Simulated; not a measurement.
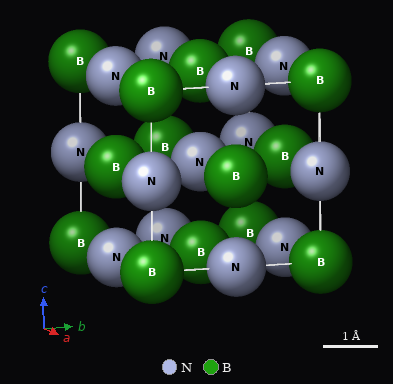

The figure gives a spheres-only picture of the atoms, viewed slightly off an axis. The wireframe shows the drawn cell (a repeat of the simulation cell).

BN, a = 3.469 Å, b = 3.469 Å, c = 3.469 Å, α = 90.77°, β = 90.77°, γ = 90.77°. Strictly the space group is R-3m (No. 166, within 0.01 Å). It is a distorted form of a face-centred cubic structure, space group Fm-3m (No. 225) within 0.25 Å: rock salt (NaCl type). The cell started as a structure type filled with these elements by a generator (whether the compound takes this form wasn't checked). The cell was then strained or its atoms displaced on purpose. The program was used for an electronic-structure calculation on it.

This one geometry was computed with an electronic-structure code (DFT, plane waves, PAW) at three levels of theory: PBE, HSE06 and r2SCAN. It was relaxed with r2SCAN and then strained.

Which level gives the highest pressure at this volume, and what does that say about its equilibrium volume?

Answer. Highest: PBE (12.3 GPa), which points to the largest equilibrium volume. Lowest, with the smallest volume: HSE06 (0.0 GPa). Levels within 0.5 GPa of each other can't be told apart.

How does the band gap change with the level of theory?

Answer. PBE: a gap of 1.23 eV, indirect; r2SCAN: a gap of 1.38 eV, indirect; HSE06: a gap of 2.23 eV, indirect.

Collect the results in a table.

Answer.
| level | cutoff (eV) | k-mesh of the run's cell | gap (eV) | pressure (GPa) |
| --- | --- | --- | --- | --- |
| PBE | 420 | 12×12×12 | 1.23 | 12.3 |
| HSE06 | 420 | 8×8×8 | 2.23 | 0.0 |
| r2SCAN | 500 | 12×12×12 | 1.38 | 8.5 |

Gaps are taken on the k-mesh, the band path or extra points of each run.

Wall times with 2 atoms in the input: PBE single point, 5 s; r2SCAN single point, 9.5 s; HSE06 single point, 1.8 min. They ran on 2 threads (processor not recorded). Launch command: `dft run input.yaml --threads 2 --pin off --max-ram 2211MiB --backend cpu --events-out ev --progress --plain --runs-dir out`. The times give a sense of scale, and aren't a controlled comparison. The program was a development build.
